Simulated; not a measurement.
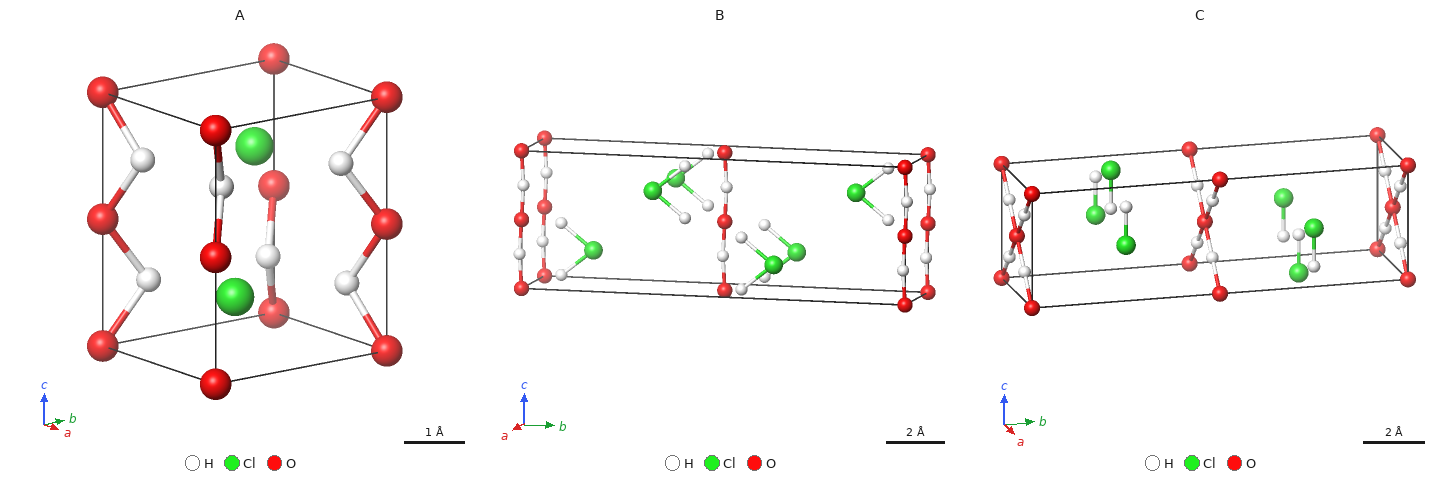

Three structures of H3ClO, each relaxed to rest (conventional cells in solid outline, small ones repeated, each panel with its own scale). Method: DFT, PBEsol, plane waves, PAW, without spin polarisation.

### Give the type and space group of each panel.

A: 10 atoms a cell on a primitive hexagonal lattice, P6_3/mmc; B: 20 atoms a cell on a base-centred orthorhombic lattice, Cmcm; C: 20 atoms a cell on a body-centred orthorhombic lattice, Imma.

### Rank them by energy, lowest first.

C, then B (+15 meV/atom) and A (+467 meV/atom), energies at zero smearing.

### Collect the results in a table.

| panel | structure | E − E(lowest) (meV/atom) | volume (Å³/atom) | gap (eV) |
| --- | --- | --- | --- | --- |
| C | Imma | 0 | 9.5 | 1.64 |
| B | Cmcm | 15 | 9.8 | 2.95 |
| A | P6_3/mmc | 467 | 8.7 | 0.70 |

Some of these may be structure types tried for this composition rather than known phases, and the most stable form need not be among them. Gaps are taken on the k-mesh, the band path or extra points of each run.

Run times: 3 timed runs behind this (PBEsol relaxation; inputs of 10 atoms) needed 16 to 79 s of wall time each, on 4 threads of Arm Neoverse V1. Launch command: `dft run input.yaml --threads 4 --pin off --max-ram 4608MiB --backend cpu --events-out ev --progress --plain --runs-dir out`. The hosts were shared, and the program was a development build.
